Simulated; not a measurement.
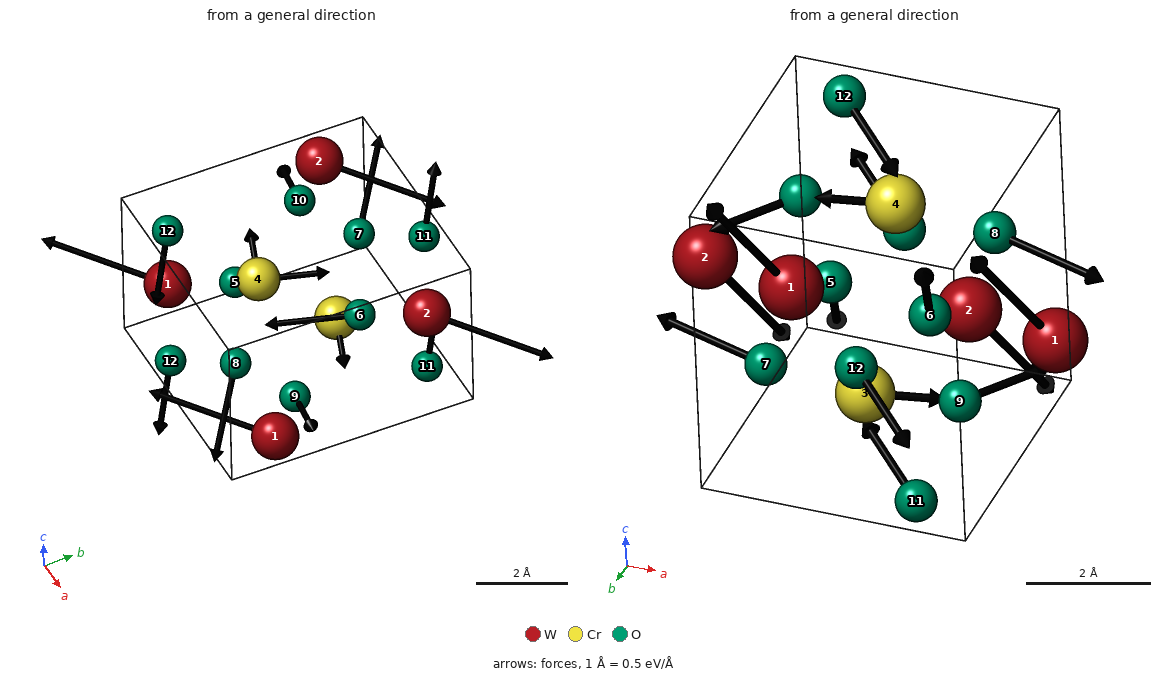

Crystal structure, spheres-only style, seen from two general directions. Thin lines show the simulation cell, with boundary atoms drawn in all their periodic places. The arrows are the computed forces on the atoms.

System: CrWO$_{4}$. Calculation details: DFT, PAW plane waves, PBE+U; a cutoff energy of 420 eV, a 4×3×4 sampling of the Brillouin zone, Fermi-Dirac smearing of 0.012 eV, U_eff = 4.08 eV on Cr d, U_eff = 3.46 eV on W d, collinear spins.

Judging by the arrows, is the geometry relaxed?

Answer. No. The atoms still feel forces of up to about 1.3 eV/Å, far above a usual threshold of 0.01 to 0.03 eV/Å.

Which atom is pushed hardest?

Answer. W1 and W2, about 1.3 eV/Å.

The geometry is that of a generated cell, made by putting these elements into a known structure type (the compound may or may not exist in this form), without relaxation. The program was used for an electronic-structure calculation on it.

Time and hardware: the run behind this (12 atoms in its input) needed 59 s of wall time on 2 threads (processor not recorded). The program was a development build.
